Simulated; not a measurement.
## Density-of-states calculation of PtS (part 1 of 2)

- system: PtS (4 atoms in the cell)
- method: DFT PBE, spin-orbit coupling, plane waves, PAW

The structure was built on a prototype by a generator; it need not be a known phase. Figures and captions count atoms from 1; the log counts them from 0 in places.

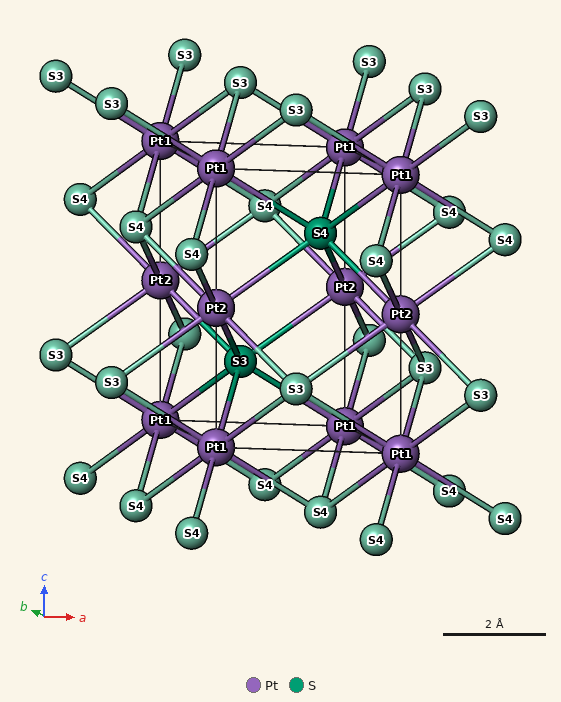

**Figure 1.** The input geometry (ball-and-stick view of the cell of the calculation, seen slightly off an axis; neighbours outside the cell are drawn fainter; atoms are numbered from 1 in the order of the input). An atom can appear more than once, as a periodic image.

## Summary

- outcome: converged
- space group (tolerance 0.01 Å): P6₃/mmc (194)
- electrons treated: 48
- free energy: −26919.0491 eV
- Fermi energy: 14.931 eV
- gap on the k-point mesh: none (metallic)
- net moment of the cell: 0.00 μB
- integrated absolute moment: 0.00 μB
- pressure: 0.33 GPa
- largest force (length of the vector): under 0.001 eV/Å
- hardware: 2 threads of AMD EPYC (Zen 5), 16 GiB of memory available, shared host
- wall time: 19 s (CPU time 38 s)
- peak memory: 0.77 GiB

## Remarks

The program warns: some starting moments were not kept; the SCF threshold is looser than advised for the printed stress.

## Input file
```yaml
crystal:
  lattice:
    - [3.73894092, 0.0, 0.0]
    - [-1.86947046, 3.2380178199, 0.0]
    - [0.0, 0.0, 5.5709992036]
  atoms:
    - { symbol: Pt, position: [0.0, 0.0, 0.0], spin: 2.0, spin_axis: [0.0, 0.0, 1.0] }
    - { symbol: Pt, position: [0.0, 0.0, 0.5], spin: 2.0, spin_axis: [0.0, 0.0, 1.0] }
    - { symbol: S, position: [0.3333333333, 0.6666666667, 0.25] }
    - { symbol: S, position: [0.6666666667, 0.3333333333, 0.75] }
basis:
  ecutwfc: 420
  ecutrho_ratio: 4
kpoints:
  mp_grid: { grid: [10, 10, 6] }
hamiltonian:
  xc: pbe
scf:
  occupations: { method: gaussian, width: 0.05 }
output:
  forces: true
  stress: true
  eigenvalues: true
  populations: true
  dos: { projected: true, de: 0.02 }
  write_density: true
  write_potential: true
  elf: true
  volumetric_format: npy
magnetization:
  noncollinear: true
  spin_orbit: true
```

Command:
```bash
dft run input.yaml --threads 2 --pin off --max-ram 2662MiB --backend cpu --events-out ev --progress --plain --runs-dir out
```

## Log
```
Warning: output.stress: scf.convergence.dr2_threshold = 1e-7 eV (the SCF's general default) is looser than the 4e-10 eV advised for a printed stress (1e-10 eV for each atom of the cell: 4). What an SCF threshold leaves in a stress goes as its square root, and in the free energy as the threshold itself, and one threshold admits the most on a small cell: of the crystals measured, under no hybrid functional and no lock of the moments, on runs that ended without the residual-converged pass, on stresses that held no estimate of that error, the worst erred by over 100 MPa in a component at 1e-7 eV an atom and by under 5 at 1e-10. Set scf.convergence.dr2_threshold to 4e-10 eV or tighter. The threshold is an SCF's pass mark: one that does not reach it within its budget of iterations ends unconverged, or closes short of it on a stop that the run arms, and scf.convergence.dr2_threshold's page says what that costs each kind of run
Engine: dft, x86_64-unknown-linux-gnu
Pseudopotentials: kind: paw_fr
Pseudopotential: Pt, paw_fr, valence charge 18, recommended cutoff 420 eV (normal), Pt.paw#standard-fr
Pseudopotential: S, paw_fr, valence charge 6, recommended cutoff 420 eV (normal), S.paw#standard-fr
Functional definition: PBE
  parameter kappa = 0.804
  parameter beta = 0.06672455060314922
  exchange = pbe_x(kappa = kappa, mu = beta*pi^2/3)
  correlation = pbe_c(beta = beta)
Crystal: 4 atoms, lattice volume = 67.447 Å³
Basis set: ecut = 420 eV, 1303 PW (Γ), exchange–correlation on 50×50×80 points (8 copies of the dense FFT grid, shifted against one another)
Bands: 58, of which v1, the nominal top of the filled ones, is band 48 counted from 1 (47 counted from 0)
Symmetry: 12 space group operations + 12 with time reversal
Magnetic group: BNS 194.270 (UNI 1500), of the structure as read, at distance tolerance 4.1e-5 Å
k-points: 56 of 600 (time reversal used)
Projection manifold: j_resolved (fully-relativistic pseudo-atomic orbitals)
Non-local potential: Pt, projectors of the file, l = 0: 3, l = 1: 4, l = 2: 4, l = 3: 2
Non-local potential: S, projectors of the file, l = 0: 2, l = 1: 4, l = 2: 4
PAW form: soft (Blöchl's): semilocal exchange-correlation on the pseudo side does not see the compensation charge
PAW one-centre angular grid: Pt, 590 points (default); XC on 64 Gauss nodes
PAW one-centre angular grid: S, 110 points (default); XC on 64 Gauss nodes
Initial density: superposition of atomic densities (chi_scale 0.1, normalization cell)
Starting moments: Σ|m| = 4 μB on 2 of 4 sites
Initial wavefunctions: pseudopotential atomic-orbital guess
Functional: x = pbe(κ = 0.804, μ = 0.2195149727645171), c = pbe(β = 0.06672455060314922)
SCF iter   1: F=—  HF=-26918.899538 eV  |F-HF|=—  |Δ(HF+E_count)|=         —  Δρ=1.34e-1  dr2=3.47e0  dr2_m=2.78e0  ethr=3.10e-3  |M|=9.63e-1 ∫|m|=9.76e-1 μB  |m|>n=0.0e0 m-floor=0.0e0 τ_xc=4.3e-15 mc-row=0.0e0  β_m=0.30  ⟨swp⟩=7.5  Hψ=14556  notcnv=0  defer=17
preconditioner: auto → Kerker (q_TF=auto, 2.578 Å⁻¹)  [metal: Δε(μ)=0.010 eV  Ē_g=8.143 eV  σ=0.050 eV  W_gap=0.11  n_scr=22 (ndim 8)  ℏωp=25.6 eV  f_vac=0.000  D(μ)=3.47/eV (n_scr^D=34)]
spin=Noncollinear: Kerker preconditioning applied to the charge; magnetization (m_x, m_y, m_z) channels mix plain (no charge-response kernel on spin).
SCF iter   2: F=—  HF=-26918.698408 eV  |F-HF|=—  |Δ(HF+E_count)|=   2.01e-1  Δρ=1.03e-1  dr2=9.14e-1  dr2_m=1.63e0  ethr=3.10e-3  |M|=7.01e-1 ∫|m|=7.17e-1 μB  |m|>n=0.0e0 m-floor=0.0e0 τ_xc=9.3e-4 mc-row=0.0e0  β_m=0.30  ⟨swp⟩=2.2  Hψ=4711  notcnv=0  defer=177
SCF iter   3: F=—  HF=-26918.733618 eV  |F-HF|=—  |Δ(HF+E_count)|=   3.52e-2  Δρ=7.97e-2  dr2=5.53e-2  dr2_m=9.82e-1  ethr=1.90e-3  |M|=4.73e-1 ∫|m|=4.96e-1 μB  |m|>n=0.0e0 m-floor=0.0e0 τ_xc=1.1e-3 mc-row=0.0e0  β_m=0.30  ⟨swp⟩=2.0  Hψ=4630  notcnv=0  defer=185
SCF iter   4: F=—  HF=-26918.867068 eV  |F-HF|=—  |Δ(HF+E_count)|=   1.33e-1  Δρ=6.01e-2  dr2=2.92e-3  dr2_m=5.58e-1  ethr=1.15e-4  |M|=3.54e-1 ∫|m|=3.78e-1 μB  |m|>n=0.0e0 m-floor=0.0e0 τ_xc=8.3e-4 mc-row=0.0e0  β_m=0.30  ⟨swp⟩=2.8  Hψ=6257  notcnv=0  defer=204
SCF iter   5: F=—  HF=-26918.943208 eV  |F-HF|=—  |Δ(HF+E_count)|=   7.61e-2  Δρ=4.55e-2  dr2=1.15e-3  dr2_m=3.19e-1  ethr=6.08e-6  |M|=2.66e-1 ∫|m|=2.89e-1 μB  |m|>n=0.0e0 m-floor=0.0e0 τ_xc=5.9e-4 mc-row=0.0e0  β_m=0.30  ⟨swp⟩=2.0  Hψ=4584  notcnv=0  defer=204
SCF iter   6: F=—  HF=-26918.987967 eV  |F-HF|=—  |Δ(HF+E_count)|=   4.48e-2  Δρ=3.42e-2  dr2=9.16e-5  dr2_m=1.81e-1  ethr=2.39e-6  |M|=2.08e-1 ∫|m|=2.27e-1 μB  |m|>n=0.0e0 m-floor=0.0e0 τ_xc=4.0e-4 mc-row=0.0e0  β_m=0.30  ⟨swp⟩=2.0  Hψ=5620  notcnv=0  defer=204
SCF iter   7: F=—  HF=-26919.013460 eV  |F-HF|=—  |Δ(HF+E_count)|=   2.55e-2  Δρ=2.57e-2  dr2=4.21e-5  dr2_m=1.02e-1  ethr=1.91e-7  |M|=1.67e-1 ∫|m|=1.81e-1 μB  |m|>n=0.0e0 m-floor=0.0e0 τ_xc=2.7e-4 mc-row=0.0e0  β_m=0.30  ⟨swp⟩=3.1  Hψ=6410  notcnv=0  defer=204
Mixer restart at iter 7: flushing history
spin-set hold released at iteration 7 (site moments contracting): the magnetisation degrees of freedom join the quasi-Newton model from the next iteration; the mixer history was flushed
SCF iter   8: F=—  HF=-26919.028167 eV  |F-HF|=—  |Δ(HF+E_count)|=   1.47e-2  Δρ=1.94e-2  dr2=2.99e-5  dr2_m=5.82e-2  ethr=8.77e-8  |M|=1.35e-1 ∫|m|=1.46e-1 μB  |m|>n=0.0e0 m-floor=0.0e0 τ_xc=1.9e-4 mc-row=0.0e0  β_m=0.65  ⟨swp⟩=3.2  Hψ=6612  notcnv=0  defer=204
SCF iter   9: F=—  HF=-26919.048963 eV  |F-HF|=—  |Δ(HF+E_count)|=   2.08e-2  Δρ=1.11e-3  dr2=5.00e-6  dr2_m=1.92e-4  ethr=6.22e-8  |M|=1.52e-2 ∫|m|=1.80e-2 μB  |m|>n=0.0e0 m-floor=0.0e0 τ_xc=1.3e-5 mc-row=0.0e0  β_m=0.82  ⟨swp⟩=3.6  Hψ=8895  notcnv=0  defer=202
SCF iter  10: F=—  HF=-26919.049129 eV  |F-HF|=—  |Δ(HF+E_count)|=   1.67e-4  Δρ=3.71e-4  dr2=1.37e-6  dr2_m=2.17e-5  ethr=1.04e-8  |M|=5.43e-3 ∫|m|=6.55e-3 μB  |m|>n=0.0e0 m-floor=0.0e0 τ_xc=2.3e-6 mc-row=0.0e0  β_m=0.91  ⟨swp⟩=2.7  Hψ=7119  notcnv=0  defer=200
SCF iter  11: F=—  HF=-26919.049145 eV  |F-HF|=—  |Δ(HF+E_count)|=   1.57e-5  Δρ=3.58e-5  dr2=1.17e-6  dr2_m=1.64e-7  ethr=2.85e-9  |M|=4.08e-4 ∫|m|=5.81e-4 μB  |m|>n=0.0e0 m-floor=0.0e0 τ_xc=2.8e-8 mc-row=0.0e0  β_m=0.87  ⟨swp⟩=3.3  Hψ=7118  notcnv=0  defer=200
SCF iter  12: F=—  HF=-26919.049145 eV  |F-HF|=—  |Δ(HF+E_count)|=   9.04e-8  Δρ=1.41e-5  dr2=8.70e-8  dr2_m=3.34e-8  ethr=2.08e-10  |M|=1.20e-4 ∫|m|=2.20e-4 μB  |m|>n=0.0e0 m-floor=0.0e0 τ_xc=5.6e-9 mc-row=0.0e0  β_m=0.93  ⟨swp⟩=13.1  Hψ=22910  notcnv=0
SCF iter  13: F=—  HF=-26919.049145 eV  |F-HF|=—  |Δ(HF+E_count)|=   1.01e-7  Δρ=3.33e-6  dr2=1.27e-8  dr2_m=4.97e-10  ethr=1.81e-10  |M|=1.01e-5 ∫|m|=2.61e-5 μB  |m|>n=0.0e0 m-floor=0.0e0 τ_xc=6.9e-11 mc-row=0.0e0  β_m=0.97  ⟨swp⟩=7.2  Hψ=17698  notcnv=0
SCF iter  14: F=-26919.049145 eV  HF=-26919.049145 eV  |F-HF|=6.22e-10  |Δ(HF+E_count)|=   1.32e-8  Δρ=8.10e-7  dr2=6.90e-10  dr2_m=1.72e-11  ethr=2.65e-11  |M|=3.74e-6 ∫|m|=5.95e-6 μB  |m|>n=0.0e0 m-floor=0.0e0 τ_xc=2.4e-13 mc-row=0.0e0  ⟨swp⟩=7.3  Hψ=16407  notcnv=0
WARN: the starting moments were not kept: the SCF closed with an absolute magnetisation of 5.9e-6 μB, where they sum to 4 μB in size (2 sites). That is at most 0.1 of that sum. Measured as dr2_m measures the in/out step, that magnetisation stands 3.5e-12 eV from none, at or under the dr2_threshold of 1.0e-7 eV: it is no larger than a step whose dr2_m would equal this threshold. The system may hold no moment; this SCF shows only that its start led to no more than that. To try another start: raise the starting moments (crystal.atoms[].spin, magnetization.per_species, magnetization.initial_magnetization, or on a non-collinear deck that types none of these the spinor_matrix: blocks that start its atoms; where the total moment is fixed, keep their sum and leave initial_magnetization as it is; typed ones take the place of any that the run laid by itself, positive ones on a crystal's lanthanoids without a Hubbard term where scf.initial_density.shell_occupations: [] is typed) or, if the notice of its spin-set hold's release reads "site moments contracting" or "site moments show no strong build", lengthen the hold (scf.mixing.spin_hold: { on: { confirm: 4 } }). Each may lead to a state that holds a moment. A second SCF, from the converged charge density, with the starting moments and any scf.initial_density.shell_occupations laid on it anew, would have followed, and was not run: the deck does not ask for one (magnetization.retry_lost_moments is false, the default). To let it run, set magnetization.retry_lost_moments: true and run the deck again, where that key's refused combinations let it; where memory then withholds it, that run's warning says so.
SCF 1 converged in 14 iterations: F = -26919.049145 eV  dr2 = 6.90e-10
  greatest PAW one-centre occupation: 1.000 electrons in one spin orbital (limit 2), on the Pt atom at site 1 (counted from 0), in its partial waves of l = 0
```

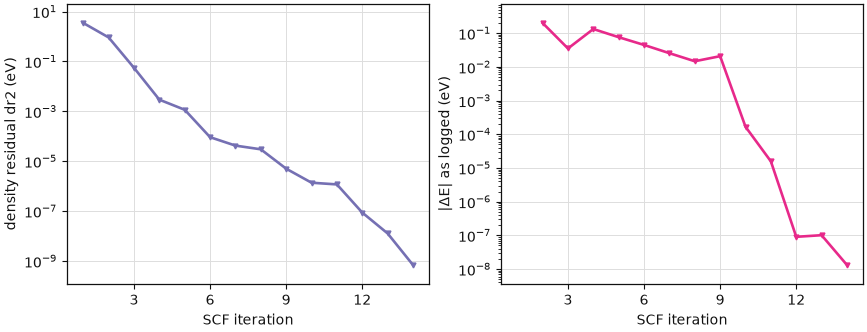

**Figure 2.** Convergence of the self-consistent field: density residual dr2 and size of the energy change against the SCF iteration. The residual falls at every step.
